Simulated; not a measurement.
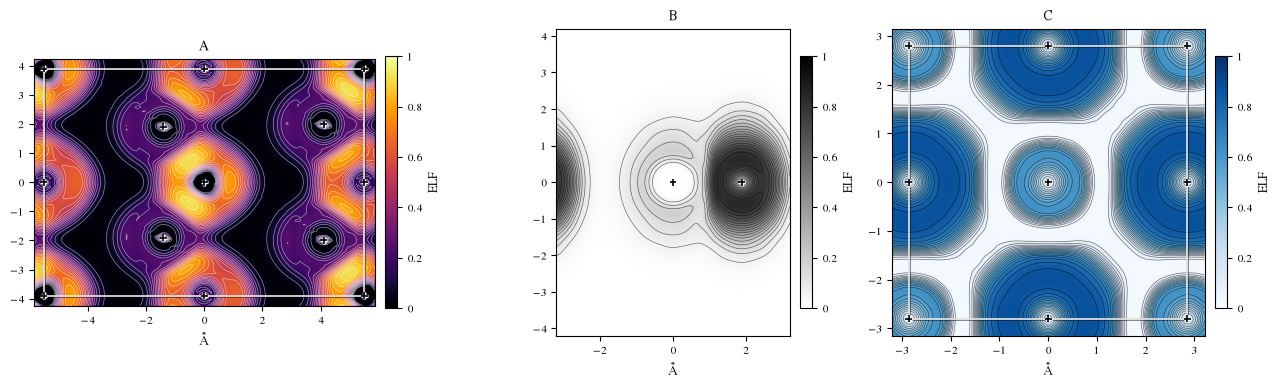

The ELF of 3 systems, each on a plane through atoms (crosses mark nuclei in the plane).

Method: DFT, HSE06, plane waves, PAW.

System 1: NaCl, the (11̄0) plane of the conventional cell. Space group I4/mmm; started from the rocksalt prototype, which need not be the ambient phase; changed on purpose from its base cell (uniaxial x strain +2.0%).

System 2: ZnO (slab), the (110) plane of the calculation cell, a cut from vacuum to vacuum. Started from the honeycomb monolayer prototype, which need not be the ambient phase; changed on purpose from its base cell (uniaxial x strain +1.5%).

```
Zn O
1.0
     3.28921    0.00000    0.00000
    -1.64461    2.80644    0.00000
     0.00000    0.00000   24.60000
Zn O
1 1
Cartesian
  0.0000 1.8632 8.1999
  1.6446 0.9433 8.1999
```

System 3: Ga4AsP3, the (11̄0) plane of the conventional cell. Space group I-42m; started from the ordered alloy on zincblende lattice prototype, which need not be the ambient phase.

**Which map belongs to which system?**

Panel A is system 3, Ga4AsP3: the plane holds P, Ga and As. Ga–P (2.36 Å): the ELF peaks at about 0.95 in the valence shell of P, 0.9 Å from its nucleus, and is about 0.80 at the midpoint. Panel B is system 2, ZnO: the plane holds Zn and O. Zn–O (1.88 Å): the ELF peaks at about 0.85 in the valence shell of O, 0.6 Å from its nucleus, and is about 0.30 at the midpoint; no localised pair shows between them. Panel C is system 1, NaCl: the plane holds Na and Cl. Na–Cl (2.80 Å): the ELF peaks at about 0.85 in the valence shell of Cl, 0.8 Å from its nucleus, and falls to about 0 next to Na; an ionic contact with no shared pair.

Time and hardware: 3 timed runs behind this (HSE06 single point; inputs of 2 to 8 atoms) took 21 s to 2.6 min of wall time each, on 4 threads of Arm Neoverse V1 or Arm Neoverse V2. Launch command of the longest: `dft run input.yaml --threads 4 --pin off --max-ram 6451MiB --backend cpu --events-out ev --progress --plain --runs-dir out`. The hosts were shared with other jobs. The program was a development build.
